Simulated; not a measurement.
System: rocksalt CaSe, space group Fm-3m (No. 225), 2 atoms in the primitive cell, relaxed with r2SCAN; unstrained, cubic a = 5.935 Å. The cell is strained biaxially in the xy plane; the length along z is relaxed again with r2SCAN. Points keep the names of the unstrained cell; those that the strain makes unlike carry their directions on the cubic axes x, y, z. Level of theory: PBE, built-in PAW set, no spin polarisation, no spin-orbit coupling, 8×8×8 k mesh, 420 eV cutoff, Fermi-Dirac smearing of 0.02 eV.

At 0 % the lowest conduction levels at the points plotted lie 2.06 eV (X [001]), 2.06 eV (X [100]/[010]) and 3.29 eV (Γ) above the valence top at Γ.

> How does each level move from −3.04 % to +5.11 %?

X [001] rises by 0.27 eV, X [100]/[010] rises by 0.32 eV and Γ falls by 0.68 eV. Unstrained, the X points are equivalent. At +5.11 % the lowest conduction level is 2.20 eV at X [001] and 2.24 eV at X [100]/[010] above the valence top, a splitting of 0.04 eV, or 9 meV for each 1 % of strain on average.

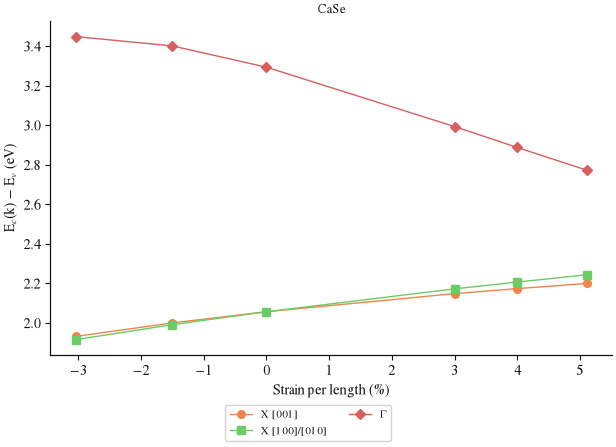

Lowest conduction level at each named k point, counted from the valence-band top at Γ.

```
 strain  X [001] (eV)  X [100]/[010] (eV)  Γ (eV)
−3.04 %          1.93                1.92    3.45
 −1.5 %          2.00                1.99    3.40
    0 %          2.06                2.06    3.29
   +3 %          2.15                2.17    2.99
   +4 %          2.17                2.21    2.89
+5.11 %          2.20                2.24    2.77
```

The strain splits the threefold valence top at Γ, and levels count from its highest part. Spin-orbit coupling is left out, which matters for Se. LDA, GGA and most meta-GGA functionals understate gaps.

Timing: 6 timed runs behind this (PBE single point; inputs of 2 atoms) took 0.86 to 9.1 s of wall time each (median 1.6 s), on 2 to 4 threads of Arm Neoverse V1 (where recorded). Launch command of the longest: `dft run input.yaml --threads 2 --pin off --max-ram 2211MiB --backend cpu --events-out ev --progress --plain --runs-dir out`. Some hosts were shared, and the program was a development build.
